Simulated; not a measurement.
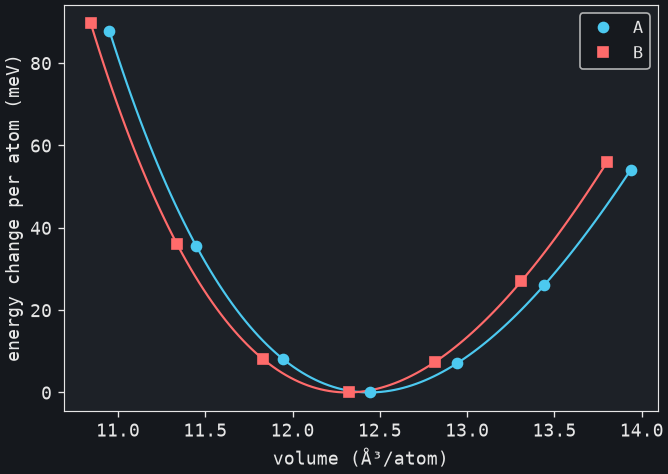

The figure compares two calculations of the energy against volume, each curve from its own zero. The first is for Cu, space group Im-3m (No. 229).

The cell holds 1 atom.

Calculation: plane-wave DFT, scalar-relativistic PAW made under PBE with cores redone for the functional, no dispersion; the given relaxed cell is scaled uniformly, energy at zero smearing counts from the unscaled cell, pressure at the given Fermi-Dirac smearing is positive in compression. Level: revPBE, no spin polarisation.

- wave cutoff: 420 eV
- smearing width: 0.1 eV
- k mesh: 17×17×17

In the second, the level changes from revPBE to RPBE, each curve being scaled from that level's own relaxed cell.

> Which of A and B is the second calculation, and what did the change do?

A. The equilibrium volume rises from 12.31 to 12.44 Å³/atom (+1.1 %) and the bulk modulus falls from 126 to 121 GPa (−4.0 %).

V0 and the bulk modulus come from third-order Birch–Murnaghan fits.

Wall times: revPBE equation of state (7 runs), 0.94 to 1.6 s each; RPBE equation of state (7 runs), 1.1 to 1.2 s each. They ran on 2 threads (processor not recorded). Each time covers all that its run computed. The program was a development build.
